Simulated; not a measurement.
System: ZnCdTe₂, space group P-4m2 (No. 115) (cell built by us, not taken from a database).

Input file:
```
crystal:
  lattice:
    - [4.4640038488, 0.0, 0.0]
    - [0.0, 4.4640038488, 0.0]
    - [0.0, 0.0, 6.3820499923]
  atoms:
    - { symbol: Zn, position: [0.0, 0.0, 0.0] }
    - { symbol: Te, position: [0.0, 0.5, 0.2297606908] }
    - { symbol: Cd, position: [0.5, 0.5, 0.5] }
    - { symbol: Te, position: [0.5, 0.0, 0.7702393092] }
kpoints:
  mp_grid: { grid: [6, 6, 4] }
hamiltonian:
  xc: r2scan
scf:
  occupations: { method: fixed }
dielectric: {}
```

Command:
```bash
dft run input.yaml --threads 2 --pin off --max-ram 2211MiB --backend cpu --events-out ev --progress --plain --runs-dir out
```

Method: Born effective charges by linear response at the zone centre, in units of the proton charge, Cartesian axes of the given cell; DFT, r2SCAN, plane waves, PAW. Level: r2SCAN, no spin polarisation.

periodic directions 3; potentials PAW; wave cutoff 500 eV; k mesh 6×6×4.

Describe the result: the mean Born effective charge of each atom. The cases: Zn; Te 1; Cd; Te 2.

The largest in size is that of Cd, 2.20 e, and the charges add up to 0.00 e. Zn is the most anisotropic: its diagonal components run from 1.89 to 2.22 e. The Born charge xx, in e, is 2.223 for Zn, −2.029 for Te 1, 2.103 for Cd and −2.297 for Te 2. The Born charge zz, in e, is 1.888 for Zn, −2.148 for Te 1, 2.407 for Cd and −2.148 for Te 2.

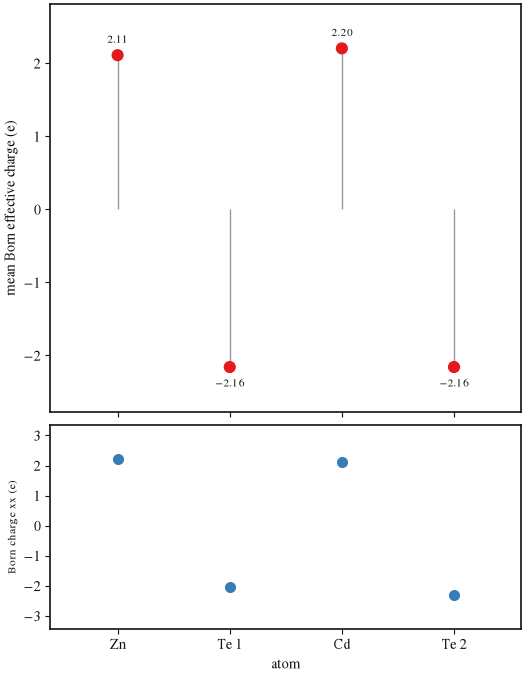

Time and hardware: the run behind this (4 atoms in its input) took 5.4 min of wall time on 2 threads of Arm Neoverse V2. The host was shared with other jobs. The program was a development build.
